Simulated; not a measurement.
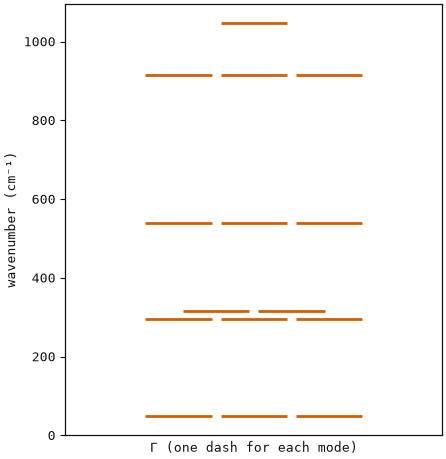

**Figure.** Zone-centre optical phonon frequencies (the three acoustic modes are left out) for HfSiO₄, space group F-43m (No. 216) (cell built by us, not taken from a database).

No frequency is imaginary, so the structure is stable to these displacements (zone-boundary modes weren't tested here). The highest mode lies at 1046.0 cm⁻¹ (without the field of polar modes). The optical modes lie at 49.8 (×3), 295.0 (×3), 316.1 (×2), 538.9 (×3), 915.6 (×3), 1046.0 cm⁻¹.

Calculation: harmonic phonon frequencies at the zone centre with atoms at rest in the given cell, without the long-range term of polar modes, the three translations left out, imaginary frequencies are negative; plane waves with PAW datasets, Γ-centred k mesh. Level: PBE, no spin polarisation.

wave cutoff 420 eV; k mesh 6×6×6; occupations fixed; pressure 0 GPa; phonon method linear response.

Starting cell:
```xyz
6
Lattice="-2.9188 2.9188 4.1285 2.9188 -2.9188 4.1285 2.9188 2.9188 -4.1285" Properties=species:S:1:pos:R:3 pbc="T T T"
Hf    2.9188    0.0000    2.0642
Si    0.0000    0.0000    0.0000
O     2.9186    1.5857    3.1858
O     4.5045    0.0001    0.9427
O     2.9189   -1.5857    3.1858
O     1.3330   -0.0001    0.9427
```

Cost: the PBE phonon run behind this took 26 min of wall time on one thread of Intel Xeon at 2.5 GHz (Skylake/Cascade Lake), with a peak memory of 2 GiB. The command was `dft run input.yaml --threads 1 --pin off --max-ram 2560MiB --backend cpu --events-out ev --progress --plain --runs-dir out`. The host was shared, and the program was a development build.
